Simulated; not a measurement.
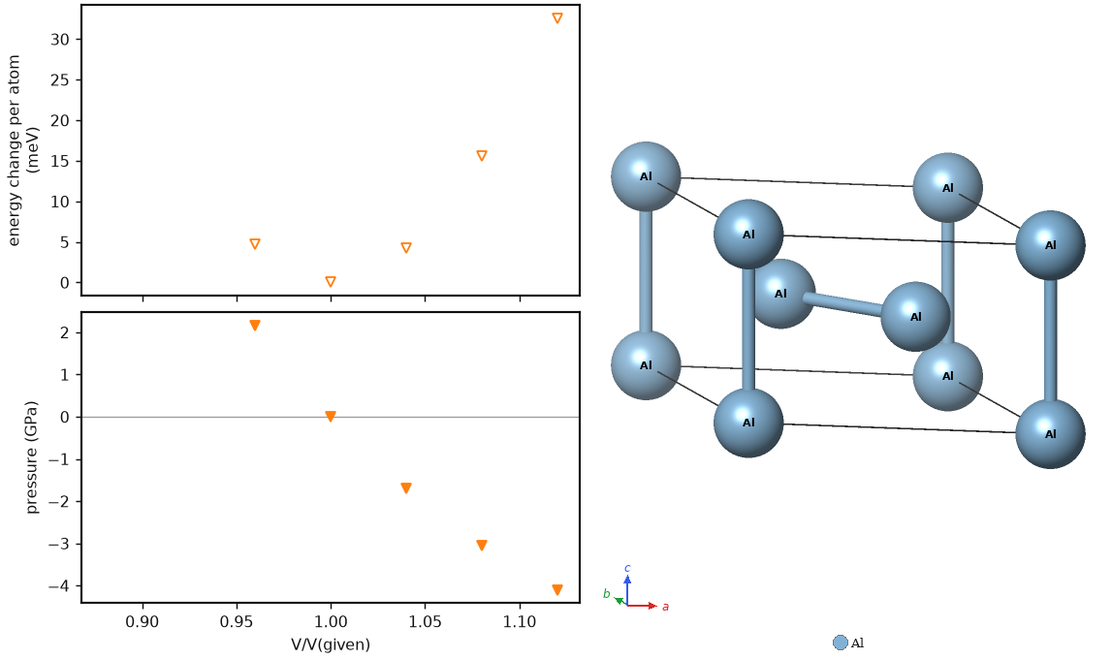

The plot gives the computed energy change per atom and pressure against V/V(given) for Al, space group P6/mmm (No. 191). The conventional cell is drawn beside the plot.

Cell as given: a = 4.675 Å, b = 4.675 Å, c = 2.931 Å, α = 90.00°, β = 90.00°, γ = 120.00°; 3 atoms.

Computed with an electronic-structure code: plane-wave DFT, scalar-relativistic PAW made under PBE with cores redone for the functional, no dispersion; the given relaxed cell is scaled uniformly, energy at zero smearing counts from the unscaled cell, pressure at the given Fermi-Dirac smearing is positive in compression. Level: BLYP, no spin polarisation.

```
       setting   value
   wave cutoff  420 eV
smearing width  0.1 eV
        k mesh  9×9×12
```

V(given) is 18.49 Å³/atom.

The points at V/V(given) 0.88 and 0.92 are left out of the plot. What values does the calculation give there?

```json
{"V/V(given)": "0.88", "energy change per atom (meV)": "50.75", "pressure (GPa)": "8.25"}
{"V/V(given)": "0.92", "energy change per atom (meV)": "20.74", "pressure (GPa)": "4.86"}
```

Time and hardware: 7 timed runs behind this (BLYP equation of state; inputs of 3 atoms) took 1 to 1.4 s of wall time each (median 1.1 s), on 2 threads of Arm Neoverse V2. The hosts were shared, so the times are rough. The program was a development build.
